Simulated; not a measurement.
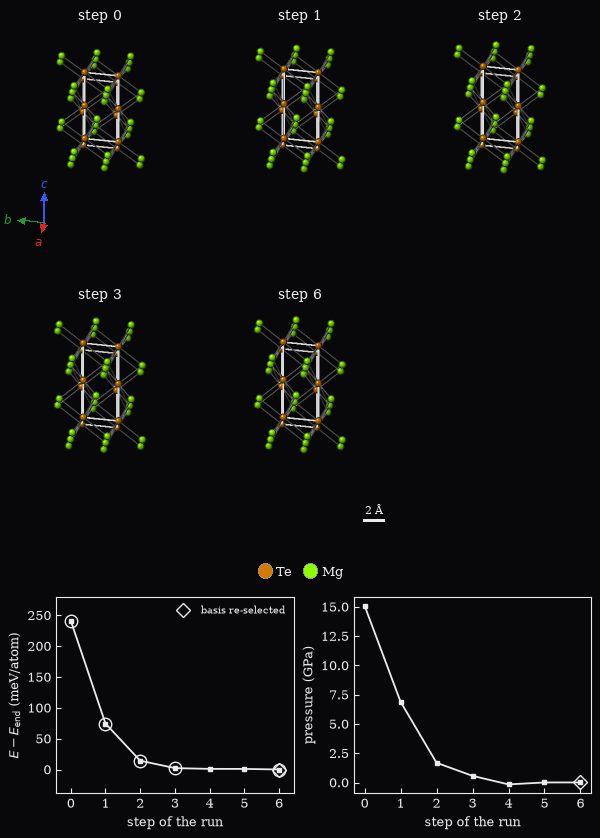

Frames of a relaxation of solid MgTe (a generated structure, set up in P6_3/mmc), marked on the history of the run. The picture is a ball-and-stick view of the cell of the calculation, reduced to other axes, seen from a free direction. Lengths and directions refer to the drawn axes.

Method: DFT, PAW plane waves, r2SCAN. Settings: plane-wave cutoff 500 eV; k-point mesh 5 × 5 × 3; occupations fermi dirac; smearing width 0.0327 eV; no spin polarisation; cell and atoms relaxed; at most 40 steps.

What happens along the run?

The energy falls by 241 meV per atom in 5 accepted moves (6 points after the start). All forces vanish by symmetry, so only the cell relaxes. The pressure goes from 15.10 to 0.01 GPa. At 1 point the geometry stayed and the basis and grid were re-selected for the new cell (energy shift of 1.0 meV per atom at most each time). The atoms keep their places relative to the cell (all moves are under 0.005 Å). Cell: a = b 3.953 → 4.116 Å (+4.1 %), c 6.645 → 7.564 Å (+13.8 %). Volume +23.4 %. Among the contacts that change: Te–Te 3.322 → 3.782 Å, Mg–Te 2.823 → 3.037 Å. Among the angles between lasting bonds that change: Te–Mg–Te 72.1° → 77.0°, Te–Mg–Te 88.9° → 85.3°, Mg–Te–Mg 91.1° → 94.7°. The space group stays P6_3/mmc (No. 194). From step 0 to 1: volume +9.4 %, energy −167 meV per atom. From step 1 to 2: volume +8.9 %, energy −60.2 meV per atom. From step 2 to 3: volume +2.4 %, energy −12.1 meV per atom. From step 3 to 6: volume +1.2 %, energy −2.2 meV per atom.

```json
{"step": "0", "E − E(0), meV/atom": "0.00", "pressure, GPa": "15.10", "volume, Å³/atom": "22.479", "note": ""}
{"step": "1", "E − E(0), meV/atom": "-166.87", "pressure, GPa": "6.89", "volume, Å³/atom": "24.592", "note": ""}
{"step": "2", "E − E(0), meV/atom": "-227.07", "pressure, GPa": "1.69", "volume, Å³/atom": "26.783", "note": ""}
{"step": "3", "E − E(0), meV/atom": "-239.12", "pressure, GPa": "0.57", "volume, Å³/atom": "27.418", "note": ""}
{"step": "4", "E − E(0), meV/atom": "-240.34", "pressure, GPa": "-0.16", "volume, Å³/atom": "27.841", "note": ""}
{"step": "5", "E − E(0), meV/atom": "-240.41", "pressure, GPa": "0.01", "volume, Å³/atom": "27.742", "note": ""}
{"step": "6", "E − E(0), meV/atom": "-241.36", "pressure, GPa": "0.01", "volume, Å³/atom": "27.742", "note": "same geometry, new basis"}
```

Timing: the run behind this (4 atoms in its input) took 36 s (wall time) on one thread of Arm Neoverse V2. The command was `dft run input.yaml --threads 1 --pin off --max-ram 2560MiB --backend cpu --events-out ev --progress --plain --runs-dir out`. The host was shared, so the time is rough. The program was a development build.
